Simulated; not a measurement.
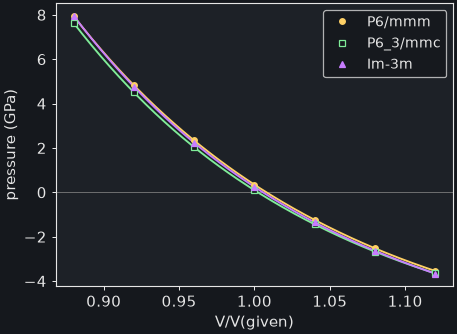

Plotted: pressure against V/V(given), with one curve for each structure, for Sn.

How it was computed, with an electronic-structure code: plane-wave DFT, scalar-relativistic PAW made under PBE with cores redone for the functional, no dispersion; the given relaxed cell is scaled uniformly, energy at zero smearing counts from the unscaled cell, pressure at the given Fermi-Dirac smearing is positive in compression. Level: revPBE, no spin polarisation.

wave cutoff 420 eV; smearing width 0.1 eV.

Settings that differ: P6/mmm: k mesh 8×8×11; P6_3/mmc: k mesh 12×12×7; Im-3m: k mesh 13×13×13; V(given) differs: P6/mmm 28.49 Å³/atom, P6_3/mmc 28.32 Å³/atom, Im-3m 28.18 Å³/atom.

Question: For P6/mmm: read off the course of the pressure.

Answer: It falls from 7.95 GPa at V/V(given) 0.88 to −3.54 GPa at 1.12, and changes sign near 1.01.

Question: For P6_3/mmc: what does the pressure do across the range?

Answer: It falls from 7.64 GPa at V/V(given) 0.88 to −3.65 GPa at 1.12, and changes sign near 1.00.

Question: For Im-3m: how does the pressure vary with V/V(given)?

Answer: It falls from 7.96 GPa at V/V(given) 0.88 to −3.66 GPa at 1.12, and changes sign near 1.01.

Timing: 21 timed runs behind this (revPBE equation of state) took 0.83 to 4.2 s of wall time each (median 1.1 s), on 2 threads of Intel Xeon 6975P-C (Granite Rapids) or Intel Xeon Platinum 8259CL (Skylake/Cascade Lake), where recorded. Some hosts were shared, so the times are rough. The program was a development build.
